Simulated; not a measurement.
FeP (space group Fm-3m, No. 225). Coordinates: the input geometry of an electronic-structure calculation (not necessarily at equilibrium); the starting structure was generated, so it need not be a known form of this composition.

```yaml
crystal:
  lattice:
    - [4.69134, 0.00000, 0.00000]
    - [0.00000, 4.69134, 0.00000]
    - [0.00000, 0.00000, 4.69134]
  atoms:
    - { symbol: Fe, position: [0.00000, 0.00000, 0.00000] }
    - { symbol: P, position: [0.50000, 0.00000, 0.00000] }
    - { symbol: Fe, position: [0.00000, 0.50000, 0.50000] }
    - { symbol: P, position: [0.50000, 0.50000, 0.50000] }
    - { symbol: Fe, position: [0.50000, 0.00000, 0.50000] }
    - { symbol: P, position: [0.00000, 0.00000, 0.50000] }
    - { symbol: Fe, position: [0.50000, 0.50000, 0.00000] }
    - { symbol: P, position: [0.00000, 0.50000, 0.00000] }
```

Bonds are taken as Fe–P below 2.6 Å; no other contact counts. The graph is simplified in the usual way: terminal and isolated atoms are pruned, two-connected atoms become edges.

What net does this leave?

The result is a uninodal 6-connected, three-periodic net: Fe and P are 6-connected nodes. It is the pcu net, known from NaCl, ReO3 and the B-X framework of perovskite. It is a single net, without interpenetration.

| node | links | point symbol | coordination sequence |
| --- | --- | --- | --- |
| Fe and P | 6 | 4^12.6^3 | 6 18 38 66 |

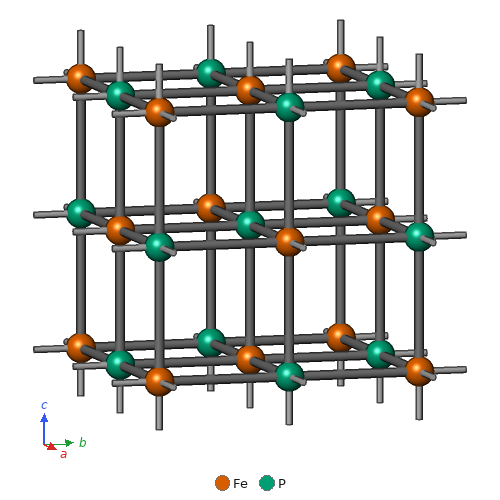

Nodes are coloured by element. Short stubs are edges that leave the cut-out.

Timing: the run behind this (2 atoms in its input) took 46 s of wall time on one thread (processor not recorded). The program was a development build.
